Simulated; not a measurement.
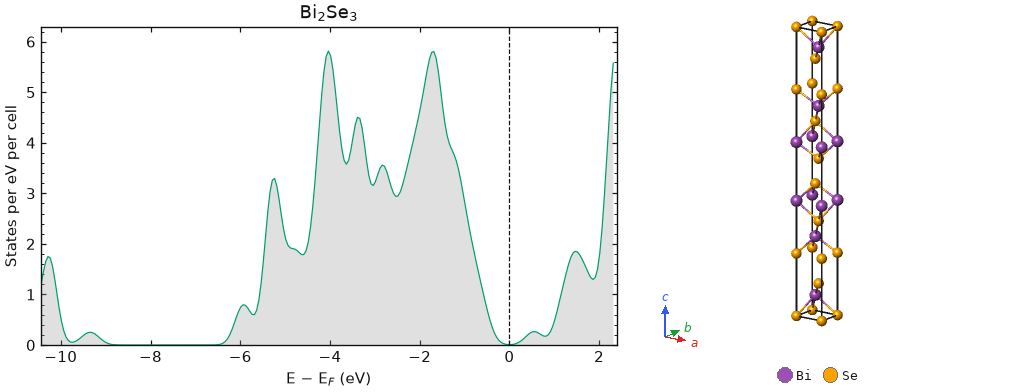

Density of states, beside the structure. Energies are counted from the Fermi level, put mid-gap where there is a gap. The curve is built from the levels of the k mesh with Gaussians 0.4 eV wide, which also blur the band edges.

The material is Bi₂Se₃, space group R-3m, 5 atoms in the cell, tetradymite type, hydrostatic strain +1.0%.

Computed with an electronic-structure code: DFT, HSE06, plane waves, PAW, no spin polarisation, 4×4×4 k mesh, 420 eV cutoff.

Q: Metal or insulator, going by the density of states?

A: There is a gap; over the k points computed it is 0.87 eV (direct among those points).

Q: How wide is the upper valence band?

A: The upper group of valence states starts about 5.6 eV under the valence-band top (which lies at −0.4 eV on this axis), with a gap beneath it; it holds about 18 electrons a cell.

Spin-orbit coupling is left out, which matters for Bi. The k mesh is coarse, so the curve is spiky and fine features aren't converged.

The HSE06 single point behind this (5 atoms in its input) needed 56 s (wall time) on one NVIDIA H100 GPU, with 2 threads of AMD EPYC 7R13 (Zen 3). The host was shared, and the program was a development build.
